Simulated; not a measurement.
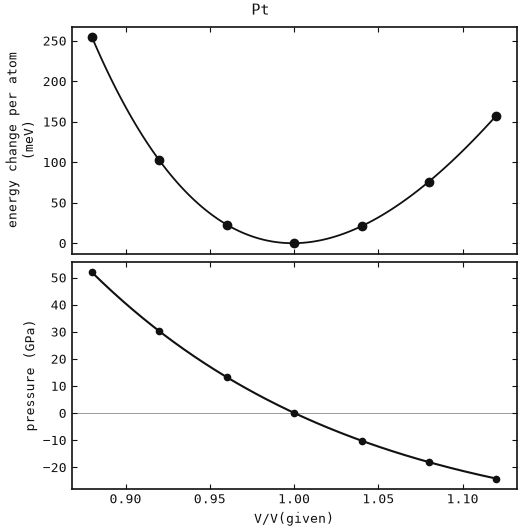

Method: plane-wave DFT, scalar-relativistic PAW made under PBE with cores redone for the functional, no dispersion; the given relaxed cell is scaled uniformly, energy at zero smearing counts from the unscaled cell, pressure at the given Fermi-Dirac smearing is positive in compression. Level: LDA, no spin polarisation.

```csv
setting,value
wave cutoff,420 eV
smearing width,0.1 eV
k mesh,9×9×13
```

Cell as given: a = 4.446 Å, b = 4.446 Å, c = 2.649 Å, α = 90.00°, β = 90.00°, γ = 120.00°; 3 atoms.

Caption: Energy change per atom and pressure against V/V(given) for Pt, space group P6/mmm (No. 191).

V(given) is 15.11 Å³/atom.

A third-order Birch–Murnaghan fit gives V0 = 15.10 Å³/atom, B0 = 291 GPa and B′ = 5.3. The energy change per atom is 255 meV at V/V(given) 0.88 and 158 meV at 1.12; the lowest computed point is at V/V(given) 1.00 (0 meV). The pressure falls from 52.01 GPa at V/V(given) 0.88 to −24.16 GPa at 1.12, and changes sign near 1.00.

Run times: 7 timed runs behind this (inputs of 3 atoms) took 1.1 to 1.6 s of wall time each (median 1.1 s), on 2 threads (processor not recorded). The program was a development build.
